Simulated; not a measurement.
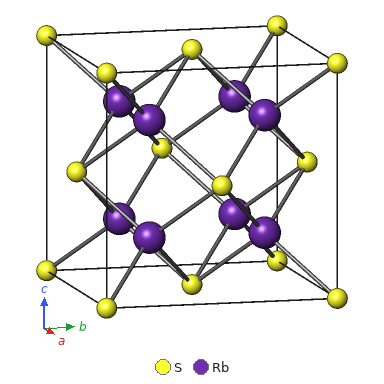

System: Rb₂S, space group Fm-3m (No. 225) (cell built by us, not taken from a database). The picture shows the conventional cell.

Input of the run:
```
crystal:
  lattice:
    - [0.0, 3.7509, 3.7509]
    - [3.7509, 0.0, 3.7509]
    - [3.7509, 3.7509, 0.0]
  atoms:
    - { symbol: S, position: [0.0, 0.0, 0.0] }
    - { symbol: Rb, position: [0.25, 0.25, 0.25] }
    - { symbol: Rb, position: [0.75, 0.75, 0.75] }
basis:
  ecutwfc: 420
kpoints:
  mp_grid: { grid: [6, 6, 6] }
hamiltonian:
  xc: pbesol
scf:
  occupations: { method: fixed }
output:
  eigenvalues: true
phonons:
  method: dfpt
  dielectric: true
  rigid_motions: translations
  eigenvectors: true
```

Run as:
```bash
dft run input.yaml --threads 1 --pin off --max-ram 1228MiB --backend cpu --events-out ev --progress --plain --runs-dir out
```

Computed with an electronic-structure code: infrared-active and silent optical phonons at the zone centre of an insulator with atoms at rest in the given cell, intensity summed over the level, zero macroscopic field, imaginary frequencies are negative; PAW. Level: PBEsol, no spin polarisation.

```tsv
setting	value
wave cutoff	420 eV
k mesh	6×6×6
occupations	fixed
pressure	1.4 GPa
```

What does the calculation give for the infrared spectrum of the zone-centre phonons?

The strongest infrared line is at 166.5 cm⁻¹, the only infrared-active level.

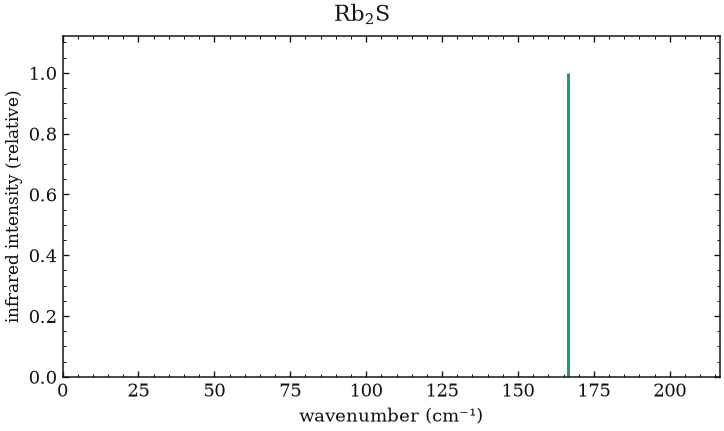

The spectrum is scaled to its strongest line. These are zero-field (TO) frequencies; inactive modes don't show.

The PBEsol phonon run behind this took 30 s of wall time on one thread (processor not recorded). The program was a development build.
